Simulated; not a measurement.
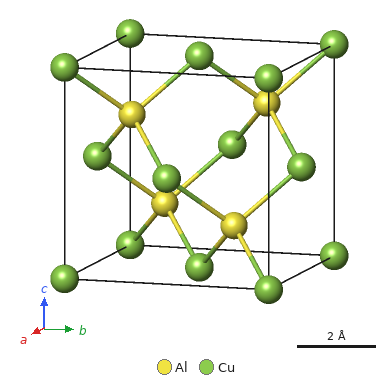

Drawn in the ball-and-stick manner and seen slightly off an axis. Atoms at the boundary of the conventional unit cell (the box) are drawn once for each face, edge or corner they touch. Cell: a = 5.55 Å, b = 5.55 Å, c = 5.55 Å, α = 90.00°, β = 90.00°, γ = 90.00°.

Origin of the cell: a structure type filled with these elements by a generator (whether the compound takes this form wasn't checked). Earlier steps of the study may have refined or changed the cell and positions. It went into a calculation with the program.

Question: What can be read from this drawing?

Answer: It has the composition AlCu. It is face-centred cubic, space group F-43m (No. 216). Its structure type: zinc blende (sphalerite type). Cell content 4 Al, 4 Cu; Z = 4. The coordination shell of Al holds four Cu in a tetrahedral arrangement at about 2.4 Å. The neighbours of Cu are four Al in a tetrahedral arrangement at about 2.4 Å. The bonds build a three-dimensional framework.

Computational set-up: DFT PBE, scalar-relativistic, plane waves, PAW, an energy cutoff of 420 eV, k-points about 0.11 Å⁻¹ apart, Gaussian smearing of 0.1 eV, no spin polarisation.

Question: How large a gap does the method give, if there is one?

Answer: A metal: bands cross the Fermi level.

Question: What net charge does each kind of atom have (Bader)?

Answer: Al +1.25 e; Cu -1.25 e.

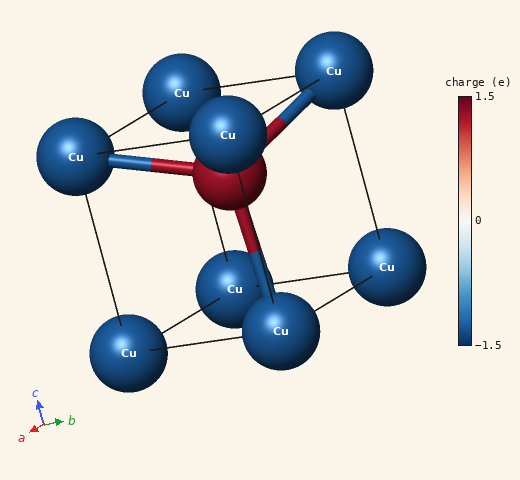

The atoms coloured by those charges. The run's cell of 2 atoms is drawn, so axes and origin can differ from the first picture.

Question: Has the structure come to rest?

Answer: Yes. All forces vanish to within 0.01 eV/Å. The pressure is 0.0 GPa, close to zero.

Run time: the PBE single point behind this (2 atoms in its input) needed 26 s of wall time on one thread of Intel Xeon 6975P-C (Granite Rapids), with a peak memory of 0.47 GiB. Command: `dft run input.yaml --threads 1 --pin off --max-ram 2560MiB --backend cpu --events-out ev --progress --plain --runs-dir out`. The host was shared, and the program was a development build.
